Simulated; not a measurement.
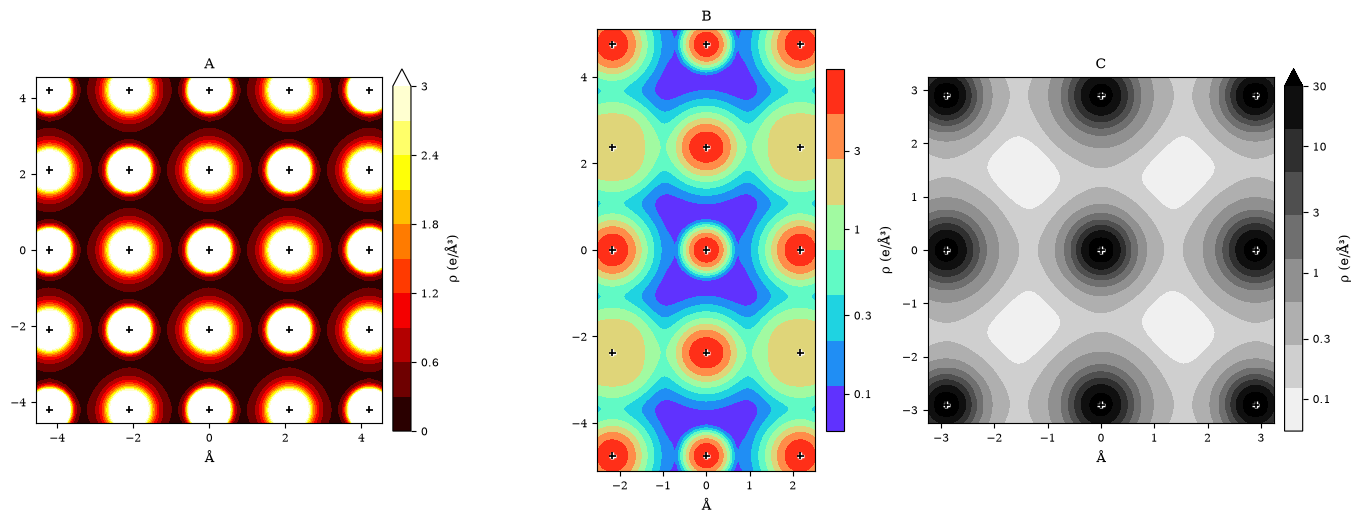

The valence charge density (pseudo) of 3 systems, each on a plane through atoms (crosses mark nuclei in the plane).

The calculation used DFT, PBE, plane waves, PAW.

System 1: MgO, the (100) plane of the standardised cell. Space group Immm; started from the rocksalt prototype, which need not be the ambient phase; changed on purpose from its base cell (shear xy strain +0.4%); computed pressure about 6 GPa in this cell.

```xyz
8
Lattice="4.2043 0.0080 0.0000 0.0080 4.2043 0.0000 0.0000 0.0000 4.2043" Properties=species:S:1:pos:R:3 pbc="T T T"
Mg    0.0000    0.0000    0.0000
Mg    2.1062    2.1062    0.0000
Mg    2.1022    0.0040    2.1022
Mg    0.0040    2.1022    2.1022
O     2.1022    0.0040    0.0000
O     0.0040    2.1022    0.0000
O     0.0000    0.0000    2.1022
O     2.1062    2.1062    2.1022
```

System 2: LiLaO2, the (110) plane of the conventional cell. Space group P4/mmm; started from the I-III-VI2 or I-V-VI2 ordering on rocksalt lattice prototype, which need not be the ambient phase; changed on purpose from its base cell (hydrostatic strain -5.5%); computed pressure about 29 GPa in this cell.

System 3: GeSe, the (001) plane of the conventional cell. Space group Fm-3m; started from the rocksalt prototype, which need not be the ambient phase; changed on purpose from its base cell (hydrostatic strain +3.1%); computed pressure about −3 GPa in this cell.

```
CELL_PARAMETERS angstrom
5.79831 0.00000 0.00000
0.00000 5.79831 0.00000
0.00000 0.00000 5.79831
ATOMIC_POSITIONS crystal
Ge 0.00000 0.00000 0.00000
Ge 0.50000 0.50000 0.00000
Ge 0.50000 0.00000 0.50000
Ge 0.00000 0.50000 0.50000
Se 0.50000 0.00000 0.00000
Se 0.00000 0.50000 0.00000
Se 0.00000 0.00000 0.50000
Se 0.50000 0.50000 0.50000
```

### Which map belongs to which system?

Panel A is system 1, MgO: the plane holds Mg and O. Mg–O (2.10 Å): the density is about 0.34 e/Å³ at the midpoint. Panel B is system 2, LiLaO2: the plane holds Li, O and La. Li–O (2.17 Å): the density is about 0.24 e/Å³ at the midpoint. Panel C is system 3, GeSe: the plane holds Ge and Se. Ge–Se (2.90 Å): ρ at the midpoint is about 0.24 e/Å³.

Timing: 3 timed runs behind this (PBE single point; inputs of 2 to 4 atoms) needed 0.96 to 1.7 s of wall time each, on 4 threads (processor not recorded). Launch command: `dft run input.yaml --threads 4 --pin off --max-ram 3686MiB --backend cpu --events-out ev --progress --plain --runs-dir out`. The program was a development build.
